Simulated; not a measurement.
**LaAlH6: geometry relaxation (part 3 of 3)**

LaAlH6 (8 atoms in the cell); DFT, PBEsol, plane waves, PAW, no spin polarisation; cutoff 420 eV, 6×6×4 k-mesh, Fermi–Dirac smearing of 0.05 eV. The structure was built on a prototype by a generator; it need not be a known phase.

Geometry of the input (Å; fractional positions):
```
3.2635  -0.0372  -0.0191
-0.0372  3.3031  -0.0376
-0.0351  -0.0691  6.0184
La -0.0026  -0.0026  0.4945
Al 0.0233  0.0343  -0.0232
H  0.5465  0.4553  -0.0116
H  0.5092  0.5049  0.5615
H  0.5301  0.0683  0.1666
H  0.4347  -0.0153  0.7959
H  0.0492  0.5204  0.1684
H  -0.0126  0.5591  0.7857
```

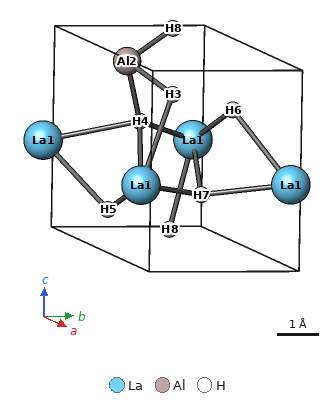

Figure 1. The geometry at step 18 of the log (ball-and-stick view of the cell of the calculation, seen at an oblique angle; atoms are numbered from 1 in the order of the input).

Trajectory as extended XYZ, continued
```
8
Lattice="3.5479 0.2327 0.1569 0.2314 3.4504 -0.2037 0.2768 -0.3749 5.9528" Properties=species:S:1:pos:R:3:forces:R:3 step=7 energy=-6780.62859 pressure_GPa=0.26
La   -0.0925   -0.1246    2.9831   -0.2352  -0.0917   0.0511
Al    0.8603    0.6368   -0.0562    0.0736   0.2528   0.3646
H     2.4433    1.3534   -0.3694    0.0957  -0.2208  -0.0667
H     1.7517    1.6709    2.8795   -0.1289   0.0220   0.0734
H     1.5365   -0.3041    1.3753    0.0019   0.1808  -0.4454
H     1.5685   -0.1482    4.2969    0.0589   0.0876  -0.1055
H     0.0763    1.4666    1.2721    0.0538  -0.1207  -0.0314
H     0.5325    2.1621    5.0005    0.0802  -0.1100   0.1599
8
Lattice="3.6607 0.2969 0.1880 0.2954 3.5290 -0.2403 0.3298 -0.4455 5.7739" Properties=species:S:1:pos:R:3:forces:R:3 step=8 energy=-6780.77672 pressure_GPa=-0.83
La   -0.1247   -0.1618    2.9102    0.0317  -0.0286  -0.2796
Al    0.9786    0.7401   -0.0528   -0.0417   0.1873   0.4338
H     2.5821    1.3676   -0.3885    0.0344  -0.0388  -0.1174
H     1.7592    1.6763    2.7775   -0.0776  -0.0274   0.1014
H     1.5809   -0.2950    1.3234    0.0633   0.2205  -0.3097
H     1.6209   -0.1548    4.1120   -0.0611  -0.0480   0.1518
H     0.0847    1.4589    1.2477    0.0350  -0.1036  -0.0668
H     0.7210    2.1747    4.9132    0.0159  -0.1614   0.0863
8
Lattice="3.7353 0.3389 0.2128 0.3371 3.5718 -0.2674 0.3722 -0.4977 5.5983" Properties=species:S:1:pos:R:3:forces:R:3 step=9 energy=-6780.81221 pressure_GPa=0.30
La   -0.1271   -0.2051    2.8188    0.1221  -0.0138  -0.5037
Al    0.9963    0.8048   -0.0450    0.2845   0.4895   0.1515
H     2.6450    1.4372   -0.4484   -0.0034  -0.1193   0.0553
H     1.7539    1.6256    2.7359   -0.0485   0.0036   0.0069
H     1.6783   -0.1585    1.2306    0.0851  -0.1162   0.1012
H     1.6505   -0.2008    4.0181    0.0400  -0.2434  -0.2087
H     0.0910    1.4424    1.1960   -0.3044  -0.0097   0.3020
H     0.8828    2.0852    4.8149   -0.1755   0.0092   0.0954
8
Lattice="3.7311 0.3883 0.2149 0.3879 3.6346 -0.2633 0.3746 -0.4929 5.5203" Properties=species:S:1:pos:R:3:forces:R:3 step=10 energy=-6780.99415 pressure_GPa=0.10
La   -0.1145   -0.2362    2.6940   -0.0581  -0.0283  -0.4085
Al    1.0823    0.9831   -0.0567    0.1599   0.4409  -0.1029
H     2.7228    1.5147   -0.5323   -0.0334  -0.0521   0.0566
H     1.6704    1.5738    2.7287    0.0091  -0.0325  -0.0088
H     1.7340   -0.0650    1.1877    0.1026  -0.0593   0.0563
H     1.6605   -0.2489    3.9723   -0.0034  -0.2115   0.0896
H     0.0085    1.4106    1.1849   -0.1950  -0.0563   0.1709
H     0.9130    2.1486    4.9263    0.0182  -0.0009   0.1469
8
Lattice="3.7315 0.4423 0.2338 0.4430 3.6824 -0.2496 0.4081 -0.4703 5.4240" Properties=species:S:1:pos:R:3:forces:R:3 step=11 energy=-6781.07643 pressure_GPa=0.72
La   -0.1322   -0.2857    2.5985   -0.1009   0.0559  -0.6963
Al    1.1733    1.1341   -0.0253   -0.0817  -0.1000  -0.4377
H     2.7501    1.5405   -0.6093    0.1465   0.2145   0.1657
H     1.6401    1.5595    2.6983    0.0408  -0.0771   0.0736
H     1.8316    0.0181    1.1497   -0.0676  -0.0126   0.0396
H     1.6104   -0.2953    3.9048    0.2792   0.1921   0.6005
H    -0.0692    1.4065    1.1717   -0.0553  -0.1855  -0.0413
H     1.0891    2.2832    5.0018   -0.1611  -0.0874   0.2959
8
Lattice="3.6632 0.4845 0.2328 0.4874 3.7617 -0.2299 0.4062 -0.4368 5.4040" Properties=species:S:1:pos:R:3:forces:R:3 step=12 energy=-6781.22667 pressure_GPa=0.97
La   -0.1370   -0.3046    2.4706   -0.0291   0.0290   0.3167
Al    1.1827    1.2203   -0.0338    0.0031  -0.2863  -0.7713
H     2.7685    1.6082   -0.6577    0.0972   0.1675  -0.0499
H     1.6026    1.5849    2.7298    0.0487  -0.1952   0.0029
H     1.8576    0.0978    1.1029   -0.2399  -0.0306  -0.0191
H     1.5928   -0.2681    3.9449    0.1359   0.1868   0.3666
H    -0.1300    1.3904    1.1480    0.0077   0.0544  -0.1433
H     1.1031    2.3866    5.1665   -0.0236   0.0744   0.2976
8
Lattice="3.5115 0.5402 0.2296 0.5467 3.8661 -0.2432 0.4010 -0.4628 5.4886" Properties=species:S:1:pos:R:3:forces:R:3 step=13 energy=-6781.42671 pressure_GPa=0.46
La   -0.0746   -0.3244    2.4575    0.1365  -0.0070   0.2200
Al    1.1016    1.2880   -0.1482   -0.2133  -0.1019  -0.4822
H     2.7412    1.7342   -0.7494    0.0747   0.0443  -0.0561
H     1.5081    1.4977    2.8666   -0.0468  -0.1319   0.1113
H     1.7855    0.2540    1.0496   -0.0958  -0.0552   0.0951
H     1.6111   -0.3507    4.0736    0.1155   0.0460   0.0290
H    -0.1736    1.4134    1.1509   -0.0855   0.2317  -0.0277
H     1.1367    2.4645    5.3845    0.1147  -0.0261   0.1107
8
Lattice="3.3784 0.6022 0.2170 0.6118 3.9363 -0.2637 0.3780 -0.5015 5.5903" Properties=species:S:1:pos:R:3:forces:R:3 step=14 energy=-6781.54647 pressure_GPa=0.13
La    0.0171   -0.3008    2.4703    0.0137  -0.6066  -0.1988
Al    0.9492    1.2835   -0.2905   -0.1379   0.4901   0.2072
H     2.6854    1.8105   -0.8213    0.0617  -0.0548  -0.0844
H     1.4152    1.3850    3.0581    0.0239   0.3013   0.1242
H     1.7112    0.4138    1.0037   -0.0471   0.0071   0.1531
H     1.6688   -0.4368    4.1753    0.1424  -0.1724  -0.3090
H    -0.2238    1.5121    1.1725   -0.1944   0.2224   0.1845
H     1.2069    2.4735    5.5459    0.1378  -0.1872  -0.0768
8
Lattice="3.4142 0.7159 0.1938 0.7266 3.9214 -0.2676 0.3317 -0.5112 5.4841" Properties=species:S:1:pos:R:3:forces:R:3 step=15 energy=-6781.73082 pressure_GPa=0.41
La    0.0476   -0.3720    2.3936    0.0163  -0.2863   0.0746
Al    0.9760    1.3380   -0.3753    0.0177   0.2150  -0.0766
H     2.7733    1.8428   -0.8356    0.0558  -0.1112  -0.0158
H     1.4110    1.3430    3.1171    0.0099   0.3465   0.0566
H     1.6731    0.5549    0.9952   -0.0410   0.0163   0.0311
H     1.7709   -0.4572    4.0543    0.0380  -0.1942  -0.1395
H    -0.3124    1.5845    1.1946   -0.1327   0.1776   0.1815
H     1.2725    2.4829    5.4015    0.0360  -0.1637  -0.1119
8
Lattice="3.4337 0.7615 0.1681 0.7726 3.9026 -0.2657 0.2832 -0.5086 5.4678" Properties=species:S:1:pos:R:3:forces:R:3 step=16 energy=-6781.83957 pressure_GPa=0.99
La    0.0348   -0.3834    2.3719    0.0534  -0.2514  -0.1064
Al    1.0614    1.3442   -0.4608    0.1266   0.1413  -0.0600
H     2.8610    1.8054   -0.8265    0.0104  -0.1032   0.0038
H     1.3977    1.3757    3.1535   -0.0202   0.2231   0.0159
H     1.6229    0.6277    0.9893   -0.0603   0.0286  -0.0178
H     1.8079   -0.4907    3.9850   -0.0120  -0.1240  -0.0124
H    -0.4183    1.6514    1.2742   -0.1048   0.1184   0.1902
H     1.2403    2.4492    5.3620    0.0068  -0.0328  -0.0134
8
Lattice="3.4521 0.7858 0.1286 0.7975 3.9004 -0.2542 0.2100 -0.4883 5.4977" Properties=species:S:1:pos:R:3:forces:R:3 step=17 energy=-6781.93047 pressure_GPa=0.51
La   -0.0003   -0.4105    2.3542   -0.0171   0.0165   0.0730
Al    1.1765    1.3795   -0.5456    0.0971  -0.0648  -0.1107
H     2.9488    1.7456   -0.8509    0.1070   0.0045   0.0422
H     1.3692    1.4349    3.1837   -0.0458   0.0412  -0.0360
H     1.5630    0.6779    0.9742   -0.0676   0.0415  -0.0705
H     1.7866   -0.5071    3.9544   -0.0066   0.0426   0.0821
H    -0.5436    1.7025    1.3969   -0.0240   0.0441   0.1187
H     1.1839    2.4621    5.4115   -0.0430  -0.1256  -0.0987
8
Lattice="3.4977 0.7666 0.0764 0.7781 3.8918 -0.2423 0.1141 -0.4669 5.5383" Properties=species:S:1:pos:R:3:forces:R:3 step=18 energy=-6781.95903 pressure_GPa=-0.15
La   -0.0685   -0.4095    2.3702    0.0223   0.1660  -0.2684
Al    1.3197    1.3695   -0.6221   -0.0687  -0.0196   0.1671
H     3.0707    1.6769   -0.8638    0.0982   0.0619  -0.0597
H     1.3202    1.4897    3.1645    0.0113  -0.1825   0.0908
H     1.4800    0.6766    0.9612    0.0901   0.0541  -0.1577
H     1.7815   -0.4872    3.9303   -0.0947  -0.0242   0.1181
H    -0.6932    1.7662    1.5494   -0.0206  -0.1095   0.0349
H     1.0454    2.4076    5.4250   -0.0379   0.0540   0.0753
8
Lattice="3.4414 0.7457 0.0517 0.7588 3.9637 -0.2225 0.0697 -0.4331 5.4873" Properties=species:S:1:pos:R:3:forces:R:3 step=19 energy=-6781.98528 pressure_GPa=0.36
La   -0.0906   -0.3779    2.3317    0.0152  -0.0343   0.0825
Al    1.3014    1.4122   -0.6141    0.0201  -0.0248  -0.0518
H     3.0393    1.7061   -0.8976   -0.0115   0.0005  -0.0126
H     1.2679    1.4931    3.1186   -0.0050   0.0255  -0.0125
H     1.4835    0.6555    0.8967    0.0050  -0.0224   0.0532
H     1.7002   -0.4620    3.9390    0.0021   0.0088  -0.0428
H    -0.7052    1.7947    1.5854   -0.0039   0.0002  -0.0310
H     0.9710    2.4766    5.3960   -0.0219   0.0465   0.0146
8
Lattice="3.4651 0.7594 0.0547 0.7722 3.9535 -0.2284 0.0745 -0.4439 5.4838" Properties=species:S:1:pos:R:3:forces:R:3 step=20 energy=-6781.98851 pressure_GPa=-0.07
La   -0.0850   -0.3934    2.3399   -0.0063   0.0157  -0.0205
Al    1.3137    1.4108   -0.6112   -0.0013   0.0133   0.0104
H     3.0583    1.7241   -0.8951   -0.0005  -0.0052  -0.0015
H     1.2823    1.4859    3.1182    0.0009  -0.0022   0.0018
H     1.4943    0.6605    0.9126    0.0002   0.0037   0.0014
H     1.7172   -0.4632    3.9274    0.0025  -0.0119   0.0059
H    -0.6995    1.7765    1.5613    0.0000   0.0066   0.0104
H     0.9780    2.4724    5.3860    0.0045  -0.0200  -0.0083
8
Lattice="3.4636 0.7564 0.0545 0.7692 3.9511 -0.2285 0.0743 -0.4439 5.4856" Properties=species:S:1:pos:R:3:forces:R:3 step=21 energy=-6781.98872 pressure_GPa=0.01
La   -0.0863   -0.3898    2.3381   -0.0008   0.0005   0.0003
Al    1.3138    1.4084   -0.6121    0.0006   0.0004  -0.0016
H     3.0576    1.7171   -0.8951    0.0000   0.0009  -0.0017
H     1.2813    1.4853    3.1195   -0.0007   0.0022  -0.0004
H     1.4937    0.6610    0.9123   -0.0006  -0.0013   0.0017
H     1.7162   -0.4670    3.9289   -0.0001  -0.0016   0.0001
H    -0.7034    1.7795    1.5648    0.0013  -0.0002   0.0011
H     0.9761    2.4673    5.3873    0.0003  -0.0010   0.0007
8
Lattice="3.4636 0.7564 0.0545 0.7692 3.9511 -0.2285 0.0743 -0.4439 5.4856" Properties=species:S:1:pos:R:3:forces:R:3 step=22 energy=-6782.19132 pressure_GPa=1.67
La   -0.0863   -0.3898    2.3381   -0.0005   0.0010  -0.0022
Al    1.3138    1.4084   -0.6121   -0.0020   0.0034  -0.0028
H     3.0576    1.7171   -0.8951   -0.0025   0.0013   0.0020
H     1.2813    1.4853    3.1195   -0.0077  -0.0091  -0.0006
H     1.4937    0.6610    0.9123   -0.0050  -0.0001  -0.0051
H     1.7162   -0.4670    3.9289   -0.0016   0.0111   0.0027
H    -0.7034    1.7795    1.5648    0.0106   0.0108   0.0097
H     0.9761    2.4673    5.3873    0.0088  -0.0184  -0.0037
8
Lattice="3.5038 0.8415 0.0442 0.8561 4.0514 -0.2312 0.0527 -0.4524 5.4575" Properties=species:S:1:pos:R:3:forces:R:3 step=23 energy=-6782.23056 pressure_GPa=0.17
La   -0.0947   -0.3974    2.3246    0.0017  -0.0071   0.0134
Al    1.3381    1.4580   -0.6203   -0.0037   0.0080  -0.0321
H     3.1076    1.8130   -0.8925    0.0011  -0.0026   0.0159
H     1.2830    1.5302    3.0873   -0.0031   0.0014  -0.0114
H     1.5080    0.6989    0.9021   -0.0027   0.0101  -0.0017
H     1.7433   -0.4208    3.8985   -0.0003   0.0076   0.0178
H    -0.6416    1.8251    1.5897    0.0019   0.0020  -0.0058
H     1.0102    2.5200    5.3447    0.0052  -0.0194   0.0042
8
Lattice="3.4978 0.8472 0.0408 0.8623 4.0758 -0.2299 0.0464 -0.4508 5.4594" Properties=species:S:1:pos:R:3:forces:R:3 step=24 energy=-6782.23147 pressure_GPa=-0.04
La   -0.0968   -0.3984    2.3254    0.0007  -0.0024  -0.0030
Al    1.3355    1.4698   -0.6266    0.0007  -0.0037   0.0110
H     3.1050    1.8212   -0.8945    0.0015  -0.0028   0.0043
H     1.2748    1.5424    3.0832    0.0019  -0.0056  -0.0017
H     1.5038    0.7041    0.8967   -0.0018   0.0097  -0.0073
H     1.7398   -0.4124    3.9036   -0.0026   0.0074  -0.0025
H    -0.6338    1.8383    1.5961   -0.0012   0.0010   0.0023
H     1.0078    2.5304    5.3511    0.0009  -0.0036  -0.0029
8
Lattice="3.4990 0.8481 0.0409 0.8632 4.0783 -0.2298 0.0467 -0.4506 5.4536" Properties=species:S:1:pos:R:3:forces:R:3 step=25 energy=-6782.23157 pressure_GPa=-0.00
La   -0.0964   -0.3997    2.3225    0.0001  -0.0004   0.0015
Al    1.3360    1.4706   -0.6256   -0.0003   0.0012  -0.0007
H     3.1067    1.8205   -0.8912   -0.0002  -0.0003   0.0008
H     1.2762    1.5416    3.0786    0.0000   0.0001  -0.0029
H     1.5035    0.7092    0.8974    0.0000  -0.0002   0.0010
H     1.7400   -0.4103    3.8993    0.0010  -0.0033  -0.0018
H    -0.6335    1.8390    1.5953    0.0001   0.0006   0.0003
H     1.0088    2.5322    5.3425   -0.0006   0.0022   0.0019
8
Lattice="3.4990 0.8481 0.0409 0.8632 4.0783 -0.2298 0.0467 -0.4506 5.4536" Properties=species:S:1:pos:R:3:forces:R:3 step=26 energy=-6782.23412 pressure_GPa=0.00
La   -0.0964   -0.3997    2.3225    0.0000  -0.0004   0.0015
Al    1.3360    1.4706   -0.6256   -0.0003   0.0008  -0.0008
H     3.1067    1.8205   -0.8912   -0.0003  -0.0005   0.0006
H     1.2762    1.5416    3.0786    0.0000   0.0000  -0.0028
H     1.5035    0.7092    0.8974   -0.0001  -0.0001   0.0009
H     1.7400   -0.4103    3.8993    0.0013  -0.0029  -0.0018
H    -0.6335    1.8390    1.5953    0.0001   0.0007   0.0004
H     1.0088    2.5322    5.3425   -0.0007   0.0023   0.0020
8
Lattice="3.4990 0.8495 0.0406 0.8646 4.0803 -0.2292 0.0460 -0.4497 5.4514" Properties=species:S:1:pos:R:3:forces:R:3 step=27 energy=-6782.23414 pressure_GPa=-0.00
La   -0.0966   -0.3997    2.3218    0.0000   0.0000   0.0002
Al    1.3360    1.4719   -0.6257    0.0001  -0.0002   0.0005
H     3.1070    1.8218   -0.8907   -0.0001   0.0001   0.0001
H     1.2760    1.5425    3.0764   -0.0002   0.0008  -0.0007
H     1.5033    0.7104    0.8972   -0.0001  -0.0001   0.0003
H     1.7402   -0.4091    3.8979    0.0002  -0.0004  -0.0003
H    -0.6322    1.8402    1.5956    0.0000   0.0002  -0.0001
H     1.0087    2.5348    5.3403    0.0001  -0.0003   0.0000
8
Lattice="3.4990 0.8495 0.0406 0.8646 4.0803 -0.2292 0.0460 -0.4497 5.4514" Properties=species:S:1:pos:R:3:forces:R:3 step=28 energy=-6782.23414 pressure_GPa=-0.00
La   -0.0966   -0.3997    2.3218    0.0000   0.0000   0.0002
Al    1.3360    1.4719   -0.6257    0.0001  -0.0002   0.0005
H     3.1070    1.8218   -0.8907   -0.0001   0.0001   0.0001
H     1.2760    1.5425    3.0764   -0.0002   0.0008  -0.0007
H     1.5033    0.7104    0.8972   -0.0001  -0.0001   0.0003
H     1.7402   -0.4091    3.8979    0.0002  -0.0004  -0.0003
H    -0.6322    1.8402    1.5956    0.0000   0.0002  -0.0001
H     1.0087    2.5348    5.3403    0.0001  -0.0003   0.0000
```

Key numbers

```json
{"quantity": "outcome", "value": "converged"}
{"quantity": "space group (tolerance 0.01 Å)", "value": "P1 (1) → Cm (8)"}
{"quantity": "electrons treated", "value": "20"}
{"quantity": "free energy", "value": "−6782.2341 eV"}
{"quantity": "Fermi energy", "value": "6.929 eV"}
{"quantity": "gap on the k-point mesh", "value": "2.18 eV"}
{"quantity": "pressure", "value": "0.00 GPa"}
{"quantity": "final volume", "value": "73.43 Å³"}
{"quantity": "largest force (length of the vector) at the end", "value": "0.001 eV/Å"}
{"quantity": "final cell", "value": "a = 3.601 Å, b = 4.177 Å, c = 5.470 Å, α = 97.66°, β = 90.00°, γ = 64.47°"}
{"quantity": "hardware", "value": "4 threads of Intel Xeon @ 2.50GHz (Skylake/Cascade Lake), 189 GiB of memory available, shared host"}
{"quantity": "wall time", "value": "3.3 min (CPU time 10 min)"}
{"quantity": "peak memory", "value": "0.53 GiB"}
```
